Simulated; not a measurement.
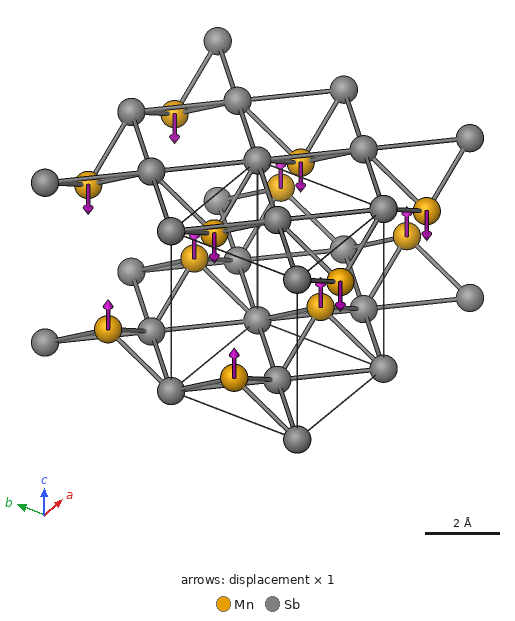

A relaxation of crystalline MnSb (built on the litharge_129 type) (coarse preliminary run). The starting structure is drawn; purple arrows show the displacements (the part carried along by the change of the cell is left out), at their true length.

Style: ball-and-stick. Shown: the cell of the calculation, repeated 2 × 2 × 1 with one cell outlined, from a free direction.

Case: litharge type (P4/nmm, No. 129).

Theory: DFT PBE, scalar-relativistic, plane waves, PAW.

The input:
```yaml
crystal:
  lattice:
    - [4.1334915535, 0.0, 0.0]
    - [0.0, 4.1334915535, 0.0]
    - [0.0, 0.0, 5.2230260119]
  atoms:
    - { symbol: Mn, position: [0.0, 0.5, 0.2351], spin: 2.58 }
    - { symbol: Mn, position: [0.5, 0.0, 0.7649], spin: 2.58 }
    - { symbol: Sb, position: [0.0, 0.0, 0.0] }
    - { symbol: Sb, position: [0.5, 0.5, 0.0] }
basis:
  ecutwfc: 420
kpoints:
  mp_grid: { grid: [4, 4, 4] }
hamiltonian:
  xc: pbe
scf:
  occupations: { method: gaussian, width: 0.1 }
  lower_state_search: "off"
output:
  forces: true
  stress: true
  eigenvalues: true
  populations: true
magnetization:
  spin_polarized: true
relax:
  adjacent_minimum: "off"
  f_tol: 0.04
  max_steps: 70
  cell: { stress_tol: 0.4 }
```

Command:
```bash
dft run input.yaml --threads 1 --pin off --max-ram 2560MiB --backend cpu --events-out ev --progress --plain --runs-dir out
```

Atoms of which element are displaced furthest, and by how much?

Manganese: up to 0.99 Å, against 0.00 Å for antimony.

What happened in the run?

The largest moves relative to the cell, 0.99 Å, are those of Mn1 and Mn2. Mn1 goes along +c. Sb stays in place. Cell: a = b 4.133 → 4.572 Å (+10.6 %), c 5.223 → 3.740 Å (−28.4 %). Volume −12.4 %. Near-neighbour distances that change, for instance: Mn1–Sb3 4.498 → 2.953 Å, Mn1–Sb3 (another image) 2.404 → 2.953 Å, Sb3–Sb4 2.923 → 3.233 Å. Bond angles that change, for instance: Sb3–Mn1–Sb3 118.6° → 101.4°, Sb3–Mn1–Sb4 74.9° → 66.4°. The space group (tolerance 0.01 Å) goes from P4/nmm (No. 129) to P4/mmm (No. 123). The energy falls by 4.583 eV per cell of the calculation in 16 accepted moves (17 points after the start). Largest force component: 4.4 eV/Å at the start, 0.00036 eV/Å at the end. Pressure: 26.95 GPa at the start and 0.14 GPa at the end. At 1 point the geometry stayed and the basis and grid were re-selected for the new cell (energy shift of 6.4 meV per cell of the calculation at most each time). The run took 3.5 min on 1 thread of Arm Neoverse V1, with other jobs on the host, peak memory 0.43 GiB.

Limits of the set-up: the k-point mesh may be coarse for a cell with partly filled bands.
